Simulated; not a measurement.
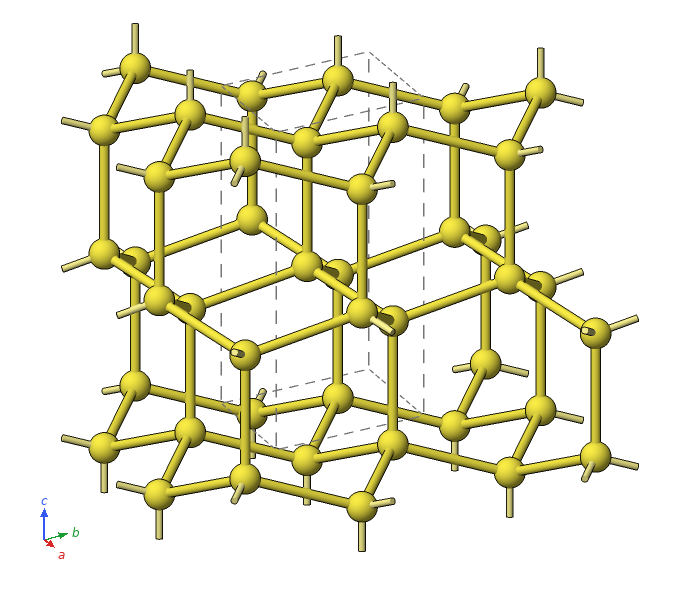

A cut-out of a periodic net derived from a crystal structure. Nodes are coloured by topological kind. Edges to nodes outside the piece are drawn as stubs.

**What net is this?**

A uninodal 4-connected, three-periodic net. It is the lon net, known from lonsdaleite, wurtzite and tridymite.

**Give point symbol and coordination sequence.**

6^6, sequence 4, 12, 25, 44.

Origin of the net. System NaI (space group P6_3mc, No. 186); source of the atomic positions: coordinates from a relaxation with the program, DFT, PBE, PAW with the program's default frozen-core files, scalar-relativistic; the starting structure was generated, so it need not be a known form of this composition. Bonds are taken as I–Na below 3.5 Å. Atoms with one bond or none are removed and atoms with two bonds are replaced by edges, until no such atom is left. Na and I are 4-connected nodes.

Timing: the run behind this (4 atoms in its input) took 7.1 min on one thread (processor not recorded). The program was a development build.
